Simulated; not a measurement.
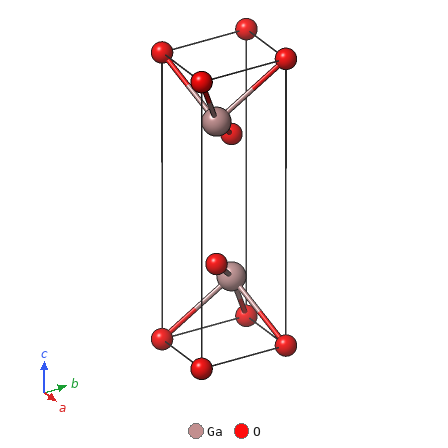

System: Ga₂O₃, space group P-3m1 (No. 164) (cell built by us, not taken from a database). The picture shows the cell.

Input file:
```
crystal:
  lattice:
    - [2.9928036924, 0.0, 0.0]
    - [-1.4964018462, 2.5918440261, 0.0]
    - [0.0, 0.0, 6.9956666551]
  atoms:
    - { symbol: Ga, position: [0.3333333333, 0.6666666667, 0.1994346921] }
    - { symbol: Ga, position: [0.6666666667, 0.3333333333, 0.8005653079] }
    - { symbol: O, position: [0.0, 0.0, 0.0] }
    - { symbol: O, position: [0.3333333333, 0.6666666667, 0.6959936415] }
    - { symbol: O, position: [0.6666666667, 0.3333333333, 0.3040063585] }
kpoints:
  mp_grid: { grid: [9, 9, 4] }
hamiltonian:
  xc: pbesol
scf:
  occupations: { method: fixed }
phonons:
  method: dfpt
  dielectric: true
  qpoints: [[0, 0, 0]]
  rigid_motions: translations
```

Command:
```bash
dft run input.yaml --threads 2 --pin off --max-ram 20275MiB --backend cpu --events-out ev --progress --plain --runs-dir out
```

How it was computed, with an electronic-structure code: Born effective charges by linear response at the zone centre, in units of the proton charge, Cartesian axes of the given cell; DFT, PBEsol, plane waves, PAW. Level: PBEsol, no spin polarisation.

```tsv
setting	value
periodic directions	3
potentials	PAW
wave cutoff	420 eV
k mesh	9×9×4
```

Predict the mean Born effective charge of each atom. The cases: Ga 1; Ga 2; O 1; O 2; O 3.

Ga 1 and Ga 2 share the largest size, 2.97 e, and the charges add up to 0.00 e. Ga 1 and Ga 2 are equally anisotropic; for Ga 1: its diagonal components run from 2.13 to 3.39 e.

```csv
atom,mean Born effective charge (e),Born charge xx (e),Born charge zz (e)
Ga 1,2.97,3.388,2.126
Ga 2,2.97,3.388,2.126
O 1,-2.29,-2.571,-1.721
O 2,-1.82,-2.103,-1.265
O 3,-1.82,-2.103,-1.265
```

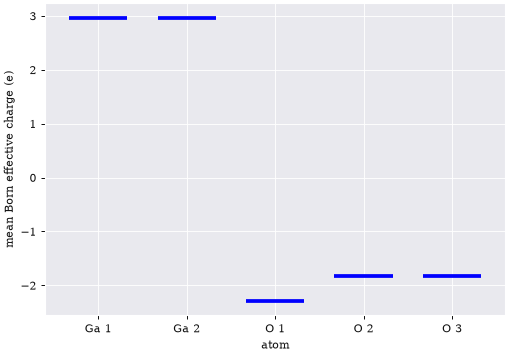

Cost: the PBEsol phonon run behind this needed 1.8 min (wall time) on 2 threads of AMD EPYC 7R13 (Zen 3), with a peak memory of 1.3 GiB. The host was shared, so the time is rough. The program was a development build.
